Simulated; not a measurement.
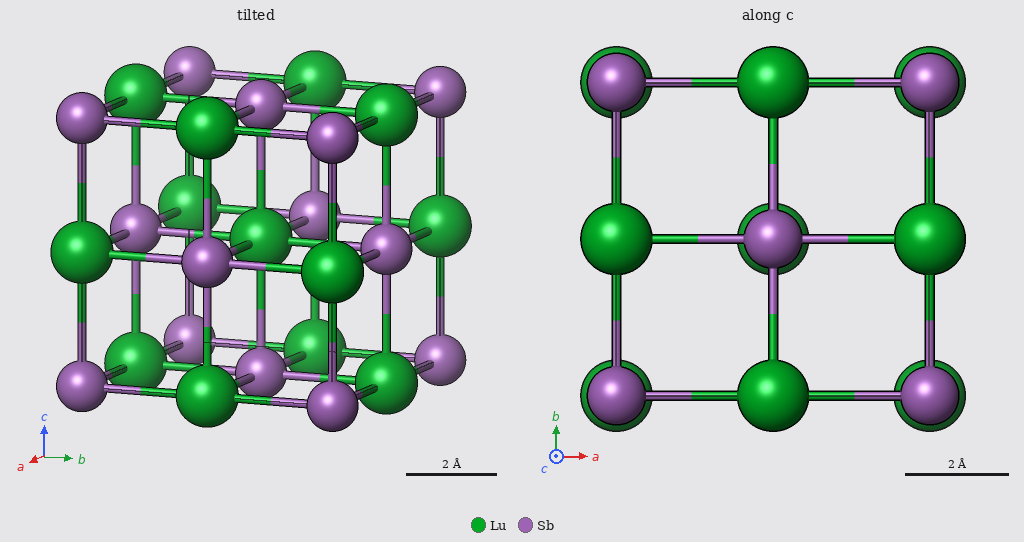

An orthographic ball-and-stick view of the structure, slightly off an axis and along the c axis. The parallelepiped is the conventional unit cell. Cell: a = 6.09 Å, b = 6.09 Å, c = 6.09 Å, α = 90.00°, β = 90.00°, γ = 90.00°.

The structure comes from a structure type filled with these elements by a generator (whether the compound takes this form wasn't checked). Earlier steps of the study may have refined or changed the cell and positions. A calculation with the program used it as input.

Q: What can be read from this drawing?

A: It has the composition LuSb. Symmetry: Fm-3m (No. 225), face-centred cubic lattice. Type of structure: rock salt (NaCl type). The cell has 8 atoms, namely 4 Lu, 4 Sb. The coordination shell of Lu holds six Sb in an octahedral arrangement at about 3.0 Å. The coordination shell of Sb holds six Lu in an octahedral arrangement at about 3.0 Å. The bonds build a three-dimensional framework.

Setup: unnamed code, DFT PBE, scalar-relativistic, plane waves, PAW; plane waves up to 420 eV, k-points about 0.18 Å⁻¹ apart, Gaussian smearing of 0.05 eV, no spin polarisation.

Q: How large a gap does the method give, if there is one?

A: A metal: bands cross the Fermi level.

Q: Give the Bader charge of each element.

A: Lu +1.58 e; Sb -1.58 e.

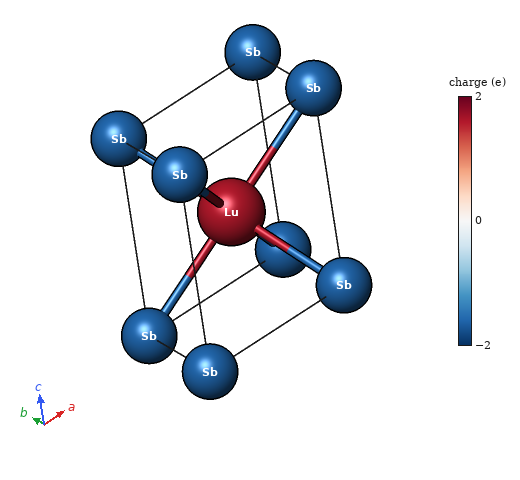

The atoms coloured by those charges. The run's cell of 2 atoms is drawn, so axes and origin can differ from the first picture.

Q: Is the structure relaxed at this level of theory?

A: Yes. All forces vanish to within 0.01 eV/Å. The pressure is 0.0 GPa, close to zero.

The PBE single point behind this (2 atoms in its input) took 22 s on 2 threads of Arm Neoverse N1, with a peak memory of 0.47 GiB. Command: `dft run input.yaml --threads 2 --pin off --max-ram 2662MiB --backend cpu --events-out ev --progress --plain --runs-dir out`. The host was shared, so the time is rough. The program was a development build.
